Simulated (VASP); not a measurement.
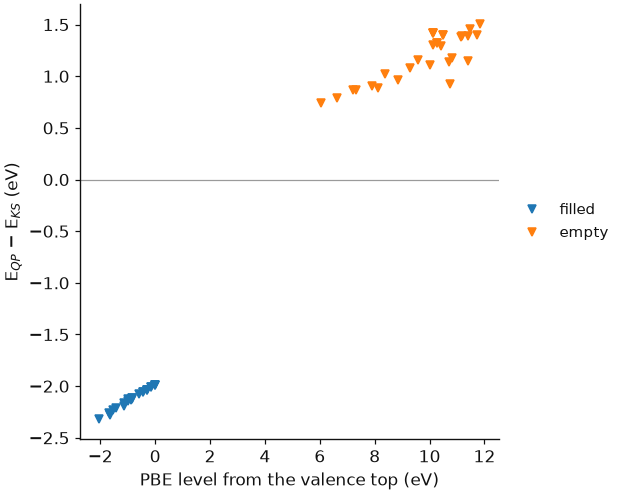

Write a caption with the findings.

Quasiparticle corrections against the Kohn-Sham levels, at the k points for which they were computed. System: LiCl, space group F-43m (No. 216), 2 atoms in the cell, zincblende type. Method: G0W0 (first step of an eigenvalue-self-consistent GW0 run) on PBE, plane waves, PAW, 4×4×4 k mesh (VASP).

The gap on the mesh goes from 6.05 eV in PBE to 8.77 eV, an opening of 2.72 eV. The valence top moves by −1.99 eV and the conduction bottom by +0.74 eV. A rigid shift nearly does: within 3 eV of the edges the corrections spread by only 0.33 eV among the filled and 0.28 eV among the empty levels.

These values hold for 121 empty bands and a screening cutoff of 120 eV on this mesh, not for the basis limit.

Run time: the VASP run behind this (2 atoms in its input) took 2.5 min on one MPI rank of Intel Xeon Platinum 8488C. Command: `mpirun -np 1 vasp_std`. The host was shared, so the time is rough.
